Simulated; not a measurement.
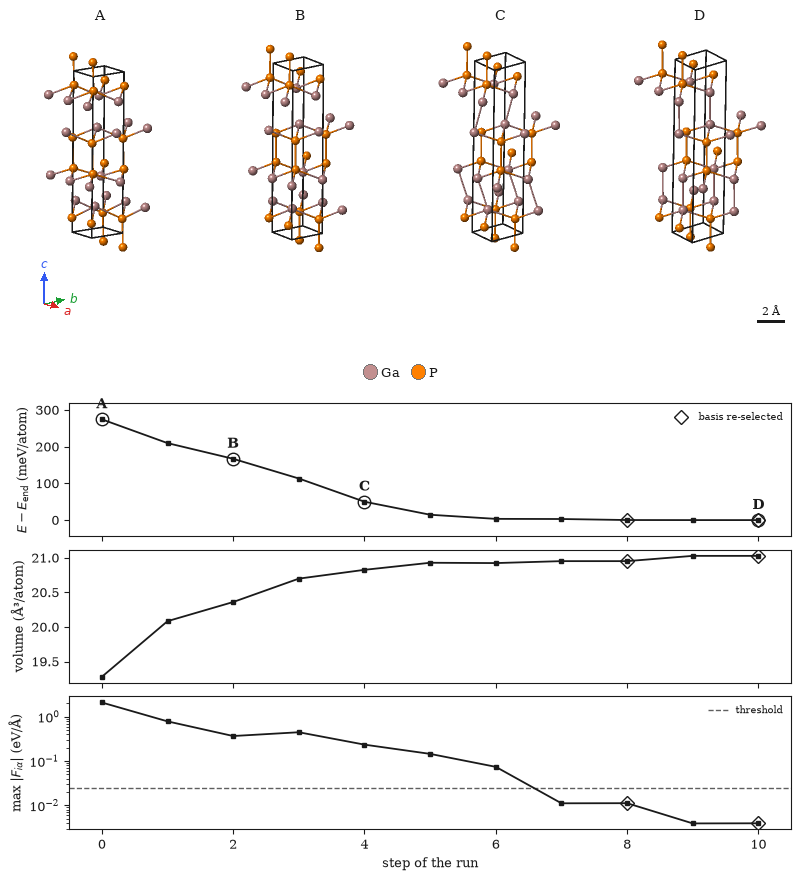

Frames of a relaxation of solid GaP (a generated structure, set up in P1) (coarse preliminary run), marked on the history of the run. The picture is a ball-and-stick view of the cell of the calculation, seen slightly off an axis.

These are results of DFT PBE, scalar-relativistic, plane waves, PAW, not measurements.

Input file:
```yaml
crystal:
  lattice:
    - [3.7614859404, -0.0005320059, 0.0433362327]
    - [-1.8812037008, 3.3316264227, -0.0323247338]
    - [0.1436126061, -0.0407783973, 12.3103065174]
  atoms:
    - { symbol: Ga, position: [0.3392677399, 0.7009426061, 0.3386860564] }
    - { symbol: Ga, position: [0.2970663212, 0.6414194408, 0.8375591518] }
    - { symbol: Ga, position: [0.6822568329, 0.2975117912, 0.1755518219] }
    - { symbol: Ga, position: [0.6891478038, 0.3400062604, 0.6642963082] }
    - { symbol: P, position: [1.0088993849, 0.0202555051, 0.396277651] }
    - { symbol: P, position: [0.9990321961, 0.018011977, 0.9113456759] }
    - { symbol: P, position: [-0.0012511045, -0.0127061314, 0.0893781506] }
    - { symbol: P, position: [-0.0144191743, 0.9945585507, 0.5869051842] }
basis:
  ecutwfc: 420
kpoints:
  mp_grid: { grid: [6, 6, 2] }
hamiltonian:
  xc: pbe
scf:
  occupations: { method: gaussian, width: 0.2 }
  lower_state_search: "off"
output:
  forces: true
  stress: true
  eigenvalues: true
relax:
  adjacent_minimum: "off"
  f_tol: 0.025
  max_steps: 60
  cell: { stress_tol: 0.25 }
```

Launched with:
```bash
dft run input.yaml --threads 1 --pin off --max-ram 2560MiB --backend cpu --events-out ev --progress --plain --runs-dir out
```

Describe the path.

After 8 accepted moves (10 points after the start) the energy has fallen by 275 meV per atom. Largest force component: 2.1 eV/Å at the start, 0.004 eV/Å at the end. Pressure: 2.95 GPa at the start and 0.00 GPa at the end. At 2 points the geometry stayed and the basis and grid were re-selected for the new cell (energy shift of 2.8 meV per atom at most each time). The atom that moves furthest relative to the cell is P8 (1.03 Å roughly along [3 2 0]). By element the largest moves are P 1.03 Å, Ga 1.00 Å. Cell: a 3.762 → 3.887 Å (+3.3 %), b 3.826 → 3.887 Å (+1.6 %), c 12.311 → 13.054 Å (+6.0 %), α 91.0° → 81.4°, β 88.7° → 98.6°, γ 119.5° → 120.0°. Volume +9.1 %. Some distances before and after: Ga2–Ga4 2.942 → 2.485 Å, Ga1–Ga3 2.837 → 2.485 Å, Ga1–P5 2.228 → 2.404 Å, Ga3–P7 2.541 → 2.404 Å. Bond angles that change, for instance: P7–Ga3–P7 98.8° → 107.9°, Ga3–P7–Ga3 98.8° → 107.9°, Ga3–P7–P6 117.8° → 111.0°. The space group (tolerance 0.01 Å) goes from P1 (No. 1) to R-3m (No. 166). Cost: 3.6 min on 1 thread of Intel(R) Xeon(R) Platinum 8488C (Sapphire Rapids), on a shared host, peak memory 0.56 GiB. Energy changes below include the shifts from bases selected anew. From step 0 to 2: P5 moves most (0.31 Å), volume +5.6 %, energy −108 meV per atom. From step 2 to 4: Ga4 moves most (0.39 Å), volume +2.3 %, energy −117 meV per atom. From step 4 to 10: Ga and P atoms move most (0.40 Å), volume +1.0 %, energy −50.1 meV per atom.

```tsv
step	E − E(0), meV/atom	largest force component, eV/Å	pressure, GPa	volume, Å³/atom	note
0	0.00	2.0963	2.95	19.280	
1	-64.82	0.7871	0.48	20.084	
2	-107.59	0.3677	0.02	20.361	
3	-161.27	0.4474	-0.26	20.699	
4	-224.52	0.2352	-0.18	20.826	
5	-260.02	0.1455	0.03	20.928	
6	-271.27	0.0742	0.10	20.924	
7	-271.64	0.0112	0.04	20.952	
8	-274.44	0.0112	0.25	20.952	same geometry, new basis
9	-274.58	0.0039	0.00	21.028	
10	-274.60	0.0040	0.00	21.028	same geometry, new basis
```
